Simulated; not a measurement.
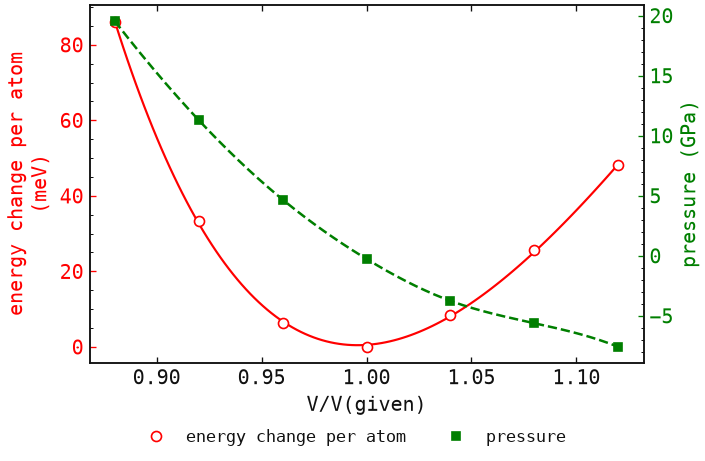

The plot gives the computed energy change per atom and pressure against V/V(given) for Fe, space group Pm-3m (No. 221).

Starting cell:
```
Fe
1.0
     2.40034    0.00000    0.00000
     0.00000    2.40034    0.00000
     0.00000    0.00000    2.40034
Fe
1
Direct
  0.00000 0.00000 0.00000
```

Calculation: plane-wave DFT, scalar-relativistic PAW made under PBE with cores redone for the functional, no dispersion; the given relaxed cell is scaled uniformly, energy at zero smearing counts from the unscaled cell, pressure at the given Fermi-Dirac smearing is positive in compression. Level: RPBE, spin-polarised. The state reached is ferromagnetic.

```json
{"setting": "wave cutoff", "value": "420 eV"}
{"setting": "smearing width", "value": "0.05 eV"}
{"setting": "k mesh", "value": "15×15×15"}
```

V(given) is 13.83 Å³/atom.

### What equilibrium volume and bulk modulus follow from the curve?

A third-order Birch–Murnaghan fit gives V0 = 13.77 Å³/atom, B0 = 103 GPa.

### How does the pressure vary with V/V(given)?

It falls from 19.55 GPa at V/V(given) 0.88 to −7.59 GPa at 1.12, and changes sign near 1.00.

Limits of the calculation: search for a lower magnetic state is off.

Time and hardware: 7 timed runs behind this (RPBE equation of state) took 1.3 to 2.8 s of wall time each (median 2.4 s), on 2 threads of Intel Xeon 6975P-C (Granite Rapids). The hosts were shared, so the times are rough. The program was a development build.
